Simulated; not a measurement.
## AlP: single-point calculation

System: AlP (F-43m, 2 atoms in the cell).
Method: DFT r2SCAN+D3(BJ), scalar-relativistic, plane waves, PAW, no spin polarisation.

Figures and captions count atoms from 1; the log counts them from 0 in places.

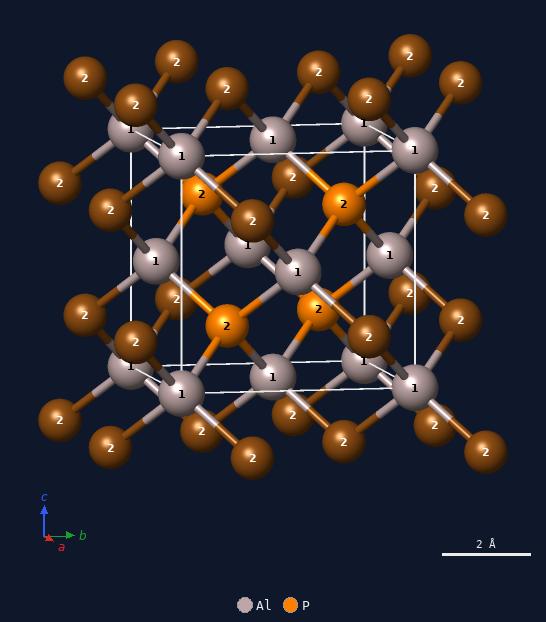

**Figure 1.** The input geometry (ball-and-stick view of the cell 4 times as large as that of the calculation, set on its symmetry axes, seen at an oblique angle; neighbours outside the cell are drawn fainter; atoms are numbered from 1 in the order of the input). Near neighbours in the crystal (not all of them lie inside the picture): Al has 4 P at 2.36 Å; P has 4 Al at 2.36 Å.

### The input
```yaml
crystal:
  lattice:
    - [0.0, 2.7285215723, 2.7285215723]
    - [2.7285215723, 0.0, 2.7285215723]
    - [2.7285215723, 2.7285215723, 0.0]
  atoms:
    - { symbol: Al, position: [0.0, 0.0, 0.0] }
    - { symbol: P, position: [0.25, 0.25, 0.25] }
basis:
  ecutwfc: 500
kpoints:
  mp_grid: { grid: [6, 6, 6] }
hamiltonian:
  xc: r2scan
  dispersion: d3bj
scf:
  occupations: { method: gaussian, width: 0.05 }
output:
  forces: true
  stress: true
  eigenvalues: true
```

Hardware: 1 thread of Arm Neoverse N1, 54 GiB of memory available, shared host.

Run as:
```bash
dft run input.yaml --threads 1 --pin off --max-ram 2560MiB --backend cpu --events-out ev --progress --plain --runs-dir out
```

### The program's output
```
Warning: the engine holds no damping parameters fitted to this dispersion correction and functional, so the run takes those fitted to r2scan beside the three-body term, which d3bj leaves out (hamiltonian.dispersion, under Limitations)
Engine: dft, aarch64-unknown-linux-gnu
Pseudopotentials: kind: paw
Pseudopotential: Al, paw, valence charge 3, recommended cutoff 500 eV (meta_gga), Al.paw
Pseudopotential: P, paw, valence charge 5, recommended cutoff 500 eV (meta_gga), P.paw
Functional definition: r2SCAN
  parameter k0 = 0.174
  parameter k1 = 0.065
  parameter a1 = 4.9479
  exchange = r2scan_x(k0 = k0, k1 = k1, a1 = a1)
  correlation = r2scan_c
Crystal: 2 atoms, lattice volume = 40.627 Å³
Basis set: ecut = 500 eV, 965 PW (Γ), exchange–correlation on 120×120×120 points (64 copies of the dense FFT grid, shifted against one another)
Bands: 8, of which v1, the nominal top of the filled ones, is band 4 counted from 1 (3 counted from 0)
Symmetry: 24 space group operations
Space group: F-43m (ITA 216), of the structure as read, at distance tolerance 3.4e-5 Å
k-points: 16 of 216 (time reversal used)
Non-local potential: Al, projectors of the file, l = 0: 2, l = 1: 2, l = 2: 1
Non-local potential: P, projectors of the file, l = 0: 2, l = 1: 2, l = 2: 2
PAW form: soft (Blöchl's): semilocal exchange-correlation on the pseudo side does not see the compensation charge
PAW frozen core: Al, regenerated for the run's functional (the file was generated under x = pbe(κ = 0.804, μ = 0.2195149727645171), c = pbe(β = 0.06672455060314922))
PAW frozen core: P, regenerated for the run's functional (the file was generated under x = pbe(κ = 0.804, μ = 0.2195149727645171), c = pbe(β = 0.06672455060314922))
PAW one-centre angular grid: Al, 302 points (default); XC on 160 Gauss nodes
PAW one-centre angular grid: P, 302 points (default); XC on 160 Gauss nodes
Initial density: superposition of atomic densities (neutral atoms: chi_scale 0, normalization atom), corrected by the library's trained network
Initial wavefunctions: pseudopotential atomic-orbital guess
Functional: x = r2scan, c = r2scan; τ floored in thin density (d = 2e-4 eV/Å³)
SCF iter   1: F=—  HF=-1301.318142 eV  |F-HF|=—  |Δ(HF+E_count)|=         —  Δρ=2.90e-3  dr2=2.96e-3  dr2_τ=1.35e-2  ethr=1.77e-3  ⟨swp⟩=6.1  Hψ=1199  notcnv=0
preconditioner: auto → none  [insulator: Δε(μ)=1.850 eV  Ē_g=10.652 eV  σ=0.050 eV  W_gap=1.00  n_scr=8 (ndim 8)  ℏωp=16.5 eV  f_vac=0.000  D(μ)=0.00/eV (n_scr^D=0)  ε∞_Penn≈3.4]
SCF iter   2: F=—  HF=-1301.349768 eV  |F-HF|=—  |Δ(HF+E_count)|=   3.16e-2  Δρ=1.97e-3  dr2=1.31e-3  dr2_τ=1.86e-5  ethr=3.70e-5  ⟨swp⟩=2.5  Hψ=401  notcnv=0
SCF iter   3: F=—  HF=-1301.349879 eV  |F-HF|=—  |Δ(HF+E_count)|=   1.12e-4  Δρ=8.48e-4  dr2=5.15e-4  dr2_τ=5.99e-6  ethr=1.64e-5  ⟨swp⟩=2.1  Hψ=252  notcnv=0
SCF iter   4: F=—  HF=-1301.349806 eV  |F-HF|=—  |Δ(HF+E_count)|=   7.30e-5  Δρ=1.93e-4  dr2=2.35e-5  dr2_τ=2.36e-7  ethr=6.44e-6  ⟨swp⟩=2.5  Hψ=187  notcnv=0
SCF iter   5: F=—  HF=-1301.349812 eV  |F-HF|=—  |Δ(HF+E_count)|=   5.46e-6  Δρ=3.13e-5  dr2=2.75e-7  dr2_τ=1.15e-8  ethr=2.93e-7  ⟨swp⟩=2.1  Hψ=194  notcnv=0
SCF iter   6: F=-1301.349812 eV  HF=-1301.349812 eV  |F-HF|=1.79e-9  |Δ(HF+E_count)|=   1.37e-7  Δρ=1.95e-6  dr2=6.64e-10  dr2_τ=6.75e-11  ethr=1.25e-9  ⟨swp⟩=7.0  Hψ=790  notcnv=0
SCF 1 converged in 6 iterations: F = -1301.349812 eV  dr2 = 6.64e-10
  greatest PAW one-centre occupation: 0.776 electrons in one spin orbital (limit 2), on the P atom at site 1 (counted from 0), in its partial waves of l = 0
```

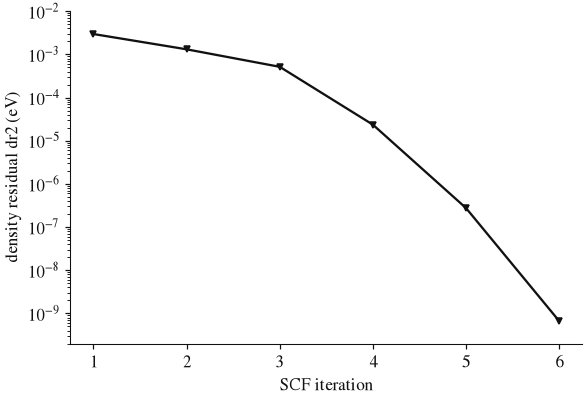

**Figure 2.** Convergence of the self-consistent field: density residual dr2 against the SCF iteration. The residual falls at every step.

```
SCF converged after 6 iterations
Free energy (F): -1301.349812 eV
Harris-Foulkes:  -1301.349812 eV  (|F-HF|=1.79e-9)
Internal energy: -1301.349812 eV  (E = F + TS)
E sigma→0 (E₀):  -1301.349812 eV
Fermi energy:    5.855802 eV
--- Per-component energies (eV) ---
  E_band       = 2.414105
  E_kinetic    = 94.355355
  E_local      = -81.515928  (includes V_loc(G=0)·N_el)
  E_nonlocal   = 43.420130
  E_hartree    = 25.181152
  E_xc         = -95.822760
  E_vxc        = -96.891149  (∫ρ·V_xc dr)
  E_paw        = -1049.114427  (= ΣΔE_a)
  E_vpaw       = -11.396067  (= ΣTr[D̂ρ^β])
  E_aug_tail   = -0.000000  (compensation charges beyond the density's cutoff)
  E_vtau       = 4.079503  (kinetic-family band-sum trace: ∫τ·v_τ [+ j·A + Jᵃ·Aᵃ] dr)
  E_ewald      = -237.410714
  E_disp       = -0.291669  (pairwise vdW)
  E_core_change = -0.150950  (= ΣΔE_core)
  E_smearing   = -0.000000  (= −TS)
  E_closure    = 0.000000  (closes the sum)
  Σ components = -1301.349812   (vs F -1301.349812, Δ=0.00e0)
--- Forces (eV/Å), atoms counted from 1 ---
  atom   1  Al     0.00000000    -0.00000000    -0.00000000
  atom   2  P     -0.00000000    -0.00000000    -0.00000000
  max |Σ_I F_I| component: 5.55e-17 eV/Å
--- Stress (GPa, compression-positive) ---
       -0.015133       0.000000      -0.000000
        0.000000      -0.015133       0.000000
       -0.000000       0.000000      -0.015133
  P = ⅓ Tr σ = -0.0151 GPa (-0.151 kbar)
--- Band table (eV; the first three rows and the last of 16) ---
  k-point 0: bands = ["-7.0998", "4.9043", "4.9043", "4.9043", "8.9205", "9.8673", "9.8673", "9.8673"]
  k-point 1: bands = ["-6.7829", "3.0236", "4.6535", "4.6535", "9.0791", "10.3225", "10.3225", "11.1697"]
  k-point 2: bands = ["-5.9596", "0.4604", "4.2657", "4.2657", "8.4756", "10.3592", "10.3592", "13.5410"]
  k-point 15: bands = ["-4.6214", "-0.2515", "1.8932", "2.1609", "8.5834", "9.6434", "13.1792", "13.4998"]
```

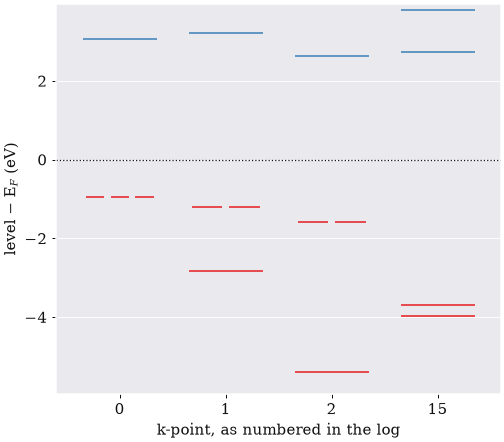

**Figure 3.** Kohn–Sham levels near the Fermi level (dotted) at the few k-points that the log prints; levels within 0.02 eV of each other stand side by side. Among these points the highest filled and lowest empty levels are 3.57 eV apart; the gap on the full mesh, 1.90 eV, has an edge at a point that isn't printed.

### Results in brief

- outcome: converged
- space group (tolerance 0.01 Å): F-43m (216)
- electrons treated: 8
- free energy: −1301.3498 eV
- Fermi energy: 5.856 eV
- gap on the k-point mesh: 1.90 eV
- pressure: −0.02 GPa
- largest force (length of the vector): under 0.001 eV/Å
- wall time: 3.9 s
- peak memory: 0.44 GiB

Notes on the run: the dispersion correction has no parameters fitted for this combination and takes those fitted for r2SCAN with other terms.
